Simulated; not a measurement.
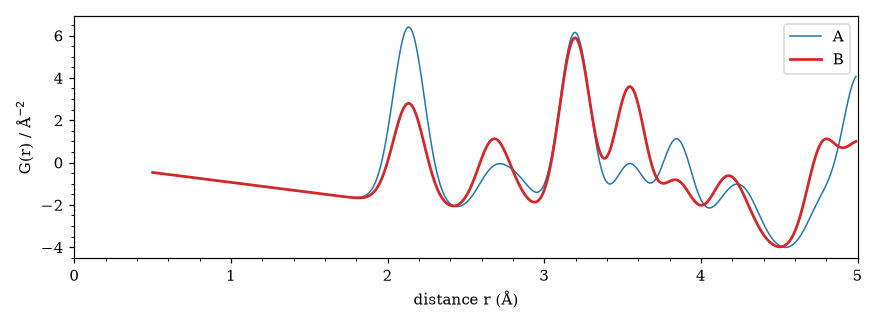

Two calculated pair distribution functions of the same structure of KScO₂, one with X-ray weights (atomic numbers) and one with neutron weights (tabulated coherent scattering lengths, natural isotope mix where the element has one), both with peak width σ = 0.10 Å. Structure used: the end point of a relaxation with the program, DFT PBEsol, scalar-relativistic, plane waves, PAW; the starting structure was generated, so it need not be a known form of this composition.

```
K Sc O
1.0
     3.19919    0.00000    0.00000
    -1.59960    2.77058    0.00000
     0.00000    0.00000   18.16758
K Sc O
3 3 6
Direct
  0.66667 0.33333 0.83333
  0.33333 0.66667 0.16667
  0.00000 0.00000 0.50000
  0.00000 0.00000 0.00000
  0.66667 0.33333 0.33333
  0.33333 0.66667 0.66667
  0.33333 0.66667 0.94044
  0.00000 0.00000 0.72623
  0.00000 0.00000 0.27377
  0.66667 0.33333 0.05956
  0.66667 0.33333 0.60711
  0.33333 0.66667 0.39289
```

**Which curve is the neutron PDF?**

Curve A is the neutron PDF and B the X-ray PDF. The weight that changes most is that of Sc–O (first at 2.14 Å): 0.21 for X-rays, 0.38 for neutrons.

**Give the weight with which each partial g(r) enters the total (Faber–Ziman weights, summing to 1).**

```tsv
pair	X-ray	neutron
K–K	0.12	0.02
K–Sc	0.25	0.12
K–O	0.19	0.11
Sc–Sc	0.14	0.20
Sc–O	0.21	0.38
O–O	0.08	0.18
```

Scattering lengths used: K 3.67 fm, Sc 12.29 fm, O 5.80 fm.

The PBEsol cell relaxation behind this (4 atoms in its input) took 39 s on 4 threads (processor not recorded). The program was a development build.
